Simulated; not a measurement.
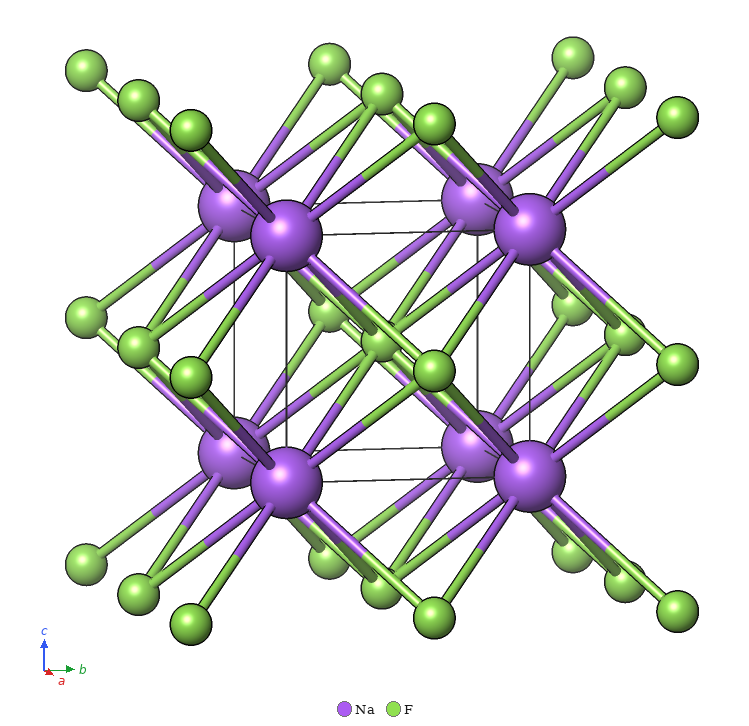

We look at a ball-and-stick model of the crystal slightly off an axis. The conventional unit cell is drawn as a box. Bonds that leave the box are completed with the atoms at their other ends.

NaF, caesium chloride (CsCl, B2) type, space group Pm-3m (No. 221), a = 2.905 Å, b = 2.905 Å, c = 2.905 Å, α = 90.00°, β = 90.00°, γ = 90.00°. Provenance: a structure type filled with these elements by a generator (whether the compound takes this form wasn't checked). The cell was then strained or its atoms displaced on purpose. A calculation with the program used it as input.

This one geometry was computed with an electronic-structure code (DFT, plane waves, PAW) at three levels of theory: HSE06, PBE and r2SCAN. It was relaxed with r2SCAN and then strained.

**Which level gives the highest pressure at this volume, and what does that say about its equilibrium volume?**

Highest: PBE (-1.8 GPa), which points to the largest equilibrium volume. Lowest, with the smallest volume: r2SCAN (-5.3 GPa). Levels within 0.5 GPa of each other can't be told apart.

**How does the band gap change with the level of theory?**

PBE: a gap of 5.42 eV, indirect; r2SCAN: a gap of 6.32 eV, indirect; HSE06: a gap of 7.56 eV, indirect.

**Collect the results in a table.**

| level | cutoff (eV) | k-mesh of the run's cell | gap (eV) | pressure (GPa) |
| --- | --- | --- | --- | --- |
| HSE06 | 420 | 6×6×6 | 7.56 | -3.8 |
| PBE | 420 | 10×10×10 | 5.42 | -1.8 |
| r2SCAN | 500 | 10×10×10 | 6.32 | -5.3 |

Gaps are taken on the k-mesh, the band path or extra points of each run.

Wall time of the runs with 2 atoms in the input: PBE single point, 0.48 s; r2SCAN single point, 1.1 s; HSE06 single point, 7 s. They ran on 4 threads (processor not recorded). Each time covers all that its run computed. The program was a development build.
